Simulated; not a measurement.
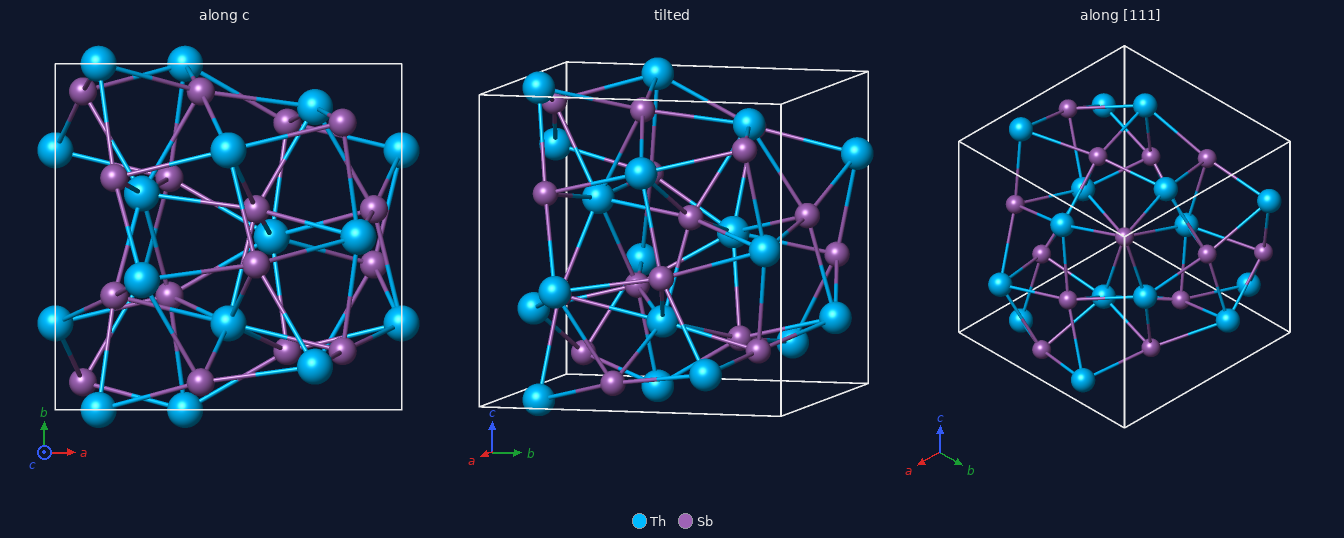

Figure: ball-and-stick view along the c axis, slightly off an axis and along [111]. Atoms at the boundary of the conventional unit cell (the box) are drawn once for each face, edge or corner they touch.

Cell: a = 9.38 Å, b = 9.38 Å, c = 9.38 Å, α = 90.00°, β = 90.00°, γ = 90.00°.

Bonding distances used: Sb–Th up to 4.05 Å (cut-off distances).

Formula?

Answer. Th3Sb4. The cell holds 12 Th, 16 Sb, counting shared atoms by their share.

Give the crystal system and centring.

Answer. Body-centred cubic.

Describe the environment of the Sb atoms.

Answer. Six Th in a distorted octahedral arrangement at about 3.2 to 3.3 Å.

Describe the bonded network.

Answer. The bonds build a three-dimensional framework.

The structure was taken from a structure as deposited in the Crystallography Open Database. Earlier steps of the study may have refined or changed the cell and positions. A calculation with the program used it as input.

Timing: the run behind this (14 atoms in its input) took 15 min on one thread of Arm Neoverse V2. The command was `dft run input.yaml --threads 1 --pin off --max-ram 3072MiB --backend cpu --events-out ev --progress --plain --runs-dir out`. The host was shared, so the time is rough. The program was a development build.
